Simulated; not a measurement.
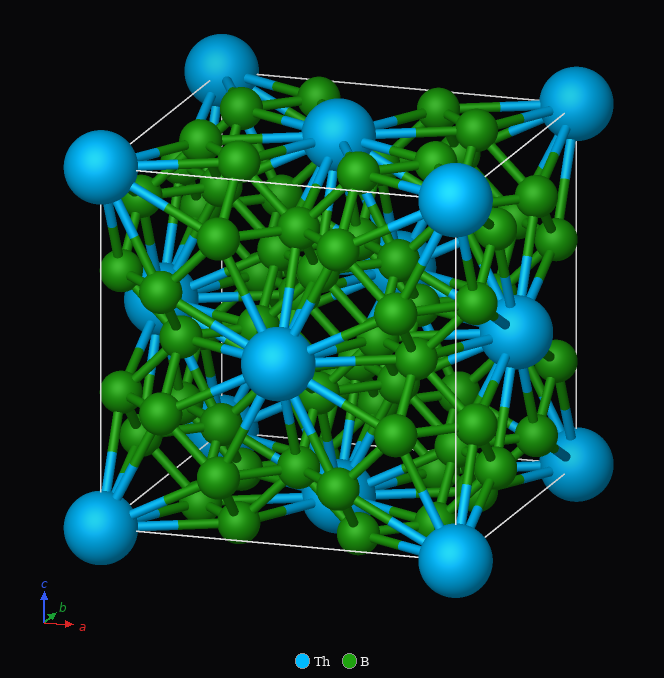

Crystal structure, ball-and-stick style, seen slightly off an axis. The edges of the conventional unit cell are marked.

ThB$_{12}$, space group Fm-3m (No. 225), a = 7.599 Å, b = 7.599 Å, c = 7.599 Å, α = 90.00°, β = 90.00°, γ = 90.00°. Origin of the cell: a structure type filled with these elements by a generator (whether the compound takes this form wasn't checked). Earlier steps of the study may have refined or changed the cell and positions. It went into a calculation with the program.

This one geometry was computed with an electronic-structure code (DFT, plane waves, PAW) at five levels of theory: PBE with spin-orbit coupling, LDA, PBE, PBEsol and r2SCAN.

Q: Which level gives the highest pressure at this volume, and what does that say about its equilibrium volume?

A: Highest: PBE with spin-orbit coupling (-0.1 GPa), PBE (0.0 GPa) and r2SCAN (0.1 GPa), which points to the largest equilibrium volume. Lowest, with the smallest volume: LDA (-8.1 GPa). Levels within 0.5 GPa of each other can't be told apart.

Q: How does the band gap change with the level of theory?

A: All levels give a metal.

Q: Collect the results in a table.

A:
| level | cutoff (eV) | k-mesh of the run's cell | gap (eV) | pressure (GPa) |
| --- | --- | --- | --- | --- |
| PBE with spin-orbit coupling | 420 | 6×6×6 | metal | -0.1 |
| LDA | 420 | 6×6×6 | metal | -8.1 |
| PBE | 420 | 6×6×6 | metal | 0.0 |
| PBEsol | 420 | 6×6×6 | metal | -3.4 |
| r2SCAN | 500 | 6×6×6 | metal | 0.1 |

Gaps are taken on the k-mesh, the band path or extra points of each run.

Wall times with 13 atoms in the input: LDA single point, 6.3 s; PBEsol single point, 7.3 s; PBE single point, 13 s; r2SCAN single point, 14 s; PBE single point with spin-orbit coupling, 23 s. They ran on 8 threads (processor not recorded). Each time covers all that its run computed. The program was a development build.
